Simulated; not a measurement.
# Os: 5 runs along one coordinate

System: Os (Pm-3m, 1 atom in the cell).
Method: DFT, PBEsol, plane waves (420 eV) with PAW, scalar-relativistic, no spin polarisation.

The 5 runs differ only in the geometry, by an even scaling of the cell at fixed fractional positions.

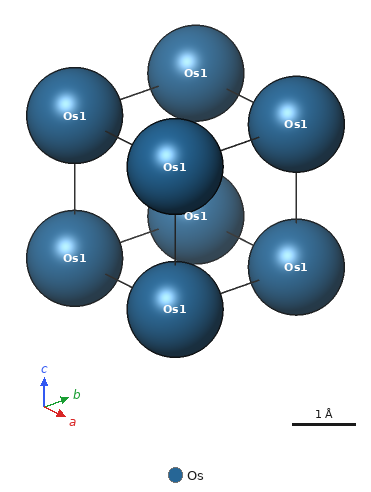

Figure 1. The structure of run 3 (spheres-only view of the cell of the calculation, seen at an oblique angle; atoms are numbered from 1 in the order of the input).

## Input of run 3
```yaml
crystal:
  lattice:
    - [2.5307547991, 0.0, 0.0]
    - [0.0, 2.5307547991, 0.0]
    - [0.0, 0.0, 2.5307547991]
  atoms:
    - { symbol: Os, position: [0.0, 0.0, 0.0] }
hamiltonian:
  xc: pbesol
  pseudopotentials:
    kind: paw
    paw:
      Os: "pseudopotentials/Os.paw"
basis:
  ecutwfc: 420
  fft_grid_basis: typed
kpoints:
  mp_grid: { grid: [14, 14, 14], shift: [0, 0, 0] }
magnetization:
  spin_polarized: false
scf:
  occupations: { method: fermi_dirac, width: 0.1 }
  lower_state_search: "off"
output:
  stress: true
```

Lattice vectors (Å) and fractional positions of run 3:
```
   2.530755    0.000000    0.000000
   0.000000    2.530755    0.000000
   0.000000    0.000000    2.530755
Os  0.000000  0.000000  0.000000
```

Run 4 differs from it as follows:
```diff
-    - [2.5307547991, 0.0, 0.0]
-    - [0.0, 2.5307547991, 0.0]
-    - [0.0, 0.0, 2.5307547991]
+    - [2.5640580235, 0.0, 0.0]
+    - [0.0, 2.5640580235, 0.0]
+    - [0.0, 0.0, 2.5640580235]
```

## Results, with one run withheld

| run | volume per atom (Å³) | free energy per atom, from the lowest run given (meV) | pressure (GPa) |
| --- | --- | --- | --- |
| 1 | 14.264 | 280.07 | 51.28 |
| 2 | 14.912 | 116.25 | 30.46 |
| 3 | 16.209 | 0.00 | 0.49 |
| 4 | 16.857 | ? | ? |
| 5 | 17.505 | 79.35 | −18.65 |

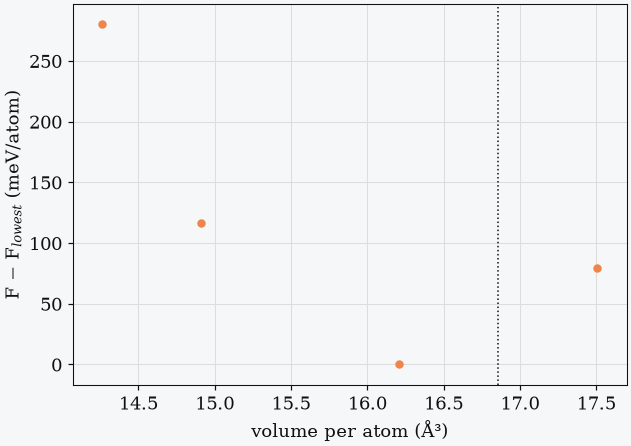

Figure 2. Free energy per atom of the runs given; the dotted line marks run 4.

What should run 4 give?

A quadratic polynomial in V^(−2/3) (the Birch–Murnaghan form), fitted to the 4 runs given, misses them by at most 0.96 meV per atom. With x = V^(−2/3) − 0.15989 Å⁻², it reads F = 21.61 + 11227 x + 1.4049e+06 x² (meV per atom). At run 4 it gives 19.34 meV per atom, and the run itself gives 20.38. The slope of the fit gives a pressure −dF/dV of −10.26 GPa there, and the run prints −10.16 GPa. The two needn't agree exactly: the fit is approximate, and the printed stress carries an error of its own. The fit has its minimum at 16.246 Å³ per atom, where V d²F/dV² gives 299 GPa: the bulk modulus at this level, since symmetry fixes the shape and the positions.

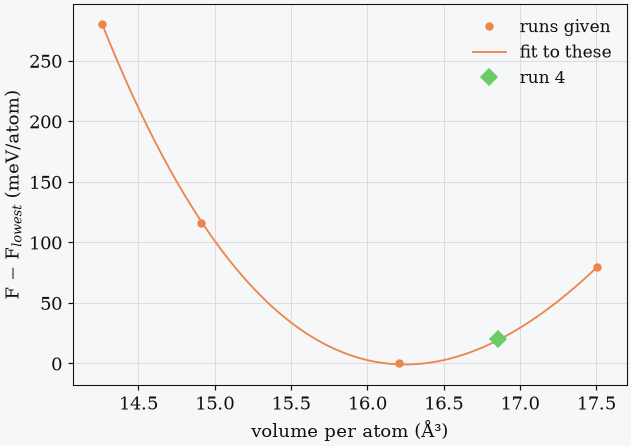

Figure 3. The fit and the withheld run.

## Output, shortened to warnings, some set-up lines, iterations and results (run 4)
```
Warning: [file] the record states the generating functional pbe (its physics header spells it `PBE`), which answers neither for hamiltonian.xc's functional nor for the pbesol family's — results may be inconsistent (PPs are generated against a specific XC)
Basis set: ecut = 420 eV, 341 PW (Γ)
Symmetry: 48 space group operations
k-points: 120 of 2744
Initial density: superposition of atomic densities (neutral atoms: chi_scale 0, normalization atom), corrected by the library's trained network
[...]
SCF iter   1: F=—  HF=-11249.415271 eV  |F-HF|=—  |Δ(HF+E_count)|=         —  Δρ=3.38e-3  dr2=6.52e-4  ethr=1.77e-3  ⟨swp⟩=5.0  Hψ=7374  notcnv=0
SCF iter   2: F=—  HF=-11249.415565 eV  |F-HF|=—  |Δ(HF+E_count)|=   2.95e-4  Δρ=2.02e-3  dr2=2.52e-4  ethr=4.08e-6  ⟨swp⟩=1.9  Hψ=2781  notcnv=0
SCF iter   3: F=—  HF=-11249.415855 eV  |F-HF|=—  |Δ(HF+E_count)|=   2.90e-4  Δρ=2.67e-4  dr2=1.28e-5  ethr=1.58e-6  ⟨swp⟩=2.0  Hψ=1589  notcnv=0
SCF iter   4: F=—  HF=-11249.415846 eV  |F-HF|=—  |Δ(HF+E_count)|=   9.81e-6  Δρ=9.52e-5  dr2=5.27e-7  ethr=7.99e-8  ⟨swp⟩=2.6  Hψ=2339  notcnv=0
SCF iter   5: F=-11249.415845 eV  HF=-11249.415845 eV  |F-HF|=3.91e-9  |Δ(HF+E_count)|=   8.42e-8  Δρ=1.27e-5  dr2=1.53e-8  ethr=3.29e-9  ⟨swp⟩=2.5  Hψ=2166  notcnv=0
SCF iter   6: F=-11249.415845 eV  HF=-11249.415845 eV  |F-HF|=3.82e-11  |Δ(HF+E_count)|=  6.60e-10  Δρ=2.21e-6  dr2=3.97e-10  ethr=9.58e-11  ⟨swp⟩=2.0  Hψ=4417  notcnv=0
SCF 1 converged in 6 iterations: F = -11249.415845 eV  dr2 = 3.97e-10
SCF converged after 6 iterations
Free energy (F): -11249.415845 eV
Harris-Foulkes:  -11249.415845 eV  (|F-HF|=3.82e-11)
Internal energy: -11249.361820 eV  (E = F + TS)
E sigma→0 (E₀):  -11249.388833 eV
Entropy (-TS):   -0.054025 eV (-54.025 meV/atom)
Fermi energy:    20.640857 eV
--- Per-component energies (eV) ---
  E_band       = -143.385970
  E_kinetic    = 561.363516
  E_local      = -1046.725128  (includes V_loc(G=0)·N_el)
  E_nonlocal   = 2.099272
  E_hartree    = 416.868867
  E_xc         = -263.561012
  E_vxc        = -281.555320  (∫ρ·V_xc dr)
  E_paw        = -8880.084358  (= ΣΔE_a)
  E_vpaw       = -212.305502  (= ΣTr[D̂ρ^β])
  E_aug_tail   = -0.000077  (compensation charges beyond the density's cutoff)
  E_ewald      = -2039.570834
  E_core_change = 0.247933  (= ΣΔE_core)
  E_smearing   = -0.054025  (= −TS)
  E_closure    = -0.000000  (closes the sum)
  Σ components = -11249.415845   (vs F -11249.415845, Δ=0.00e0)
--- Stress (GPa, compression-positive) ---
      -10.163357      -0.000000       0.000000
       -0.000000     -10.163357       0.000000
        0.000000       0.000000     -10.163357
  P = ⅓ Tr σ = -10.1634 GPa (-101.634 kbar)
```

The program warns: the PAW datasets were made with another functional. Spin–orbit coupling is left out, which matters for Os.

Timing: 5 timed runs behind this (PBEsol equation of state) took 0.85 to 1.4 s of wall time each (median 0.91 s), on 2 threads of Arm Neoverse V1. The hosts were shared, so the times are rough. The program was a development build.
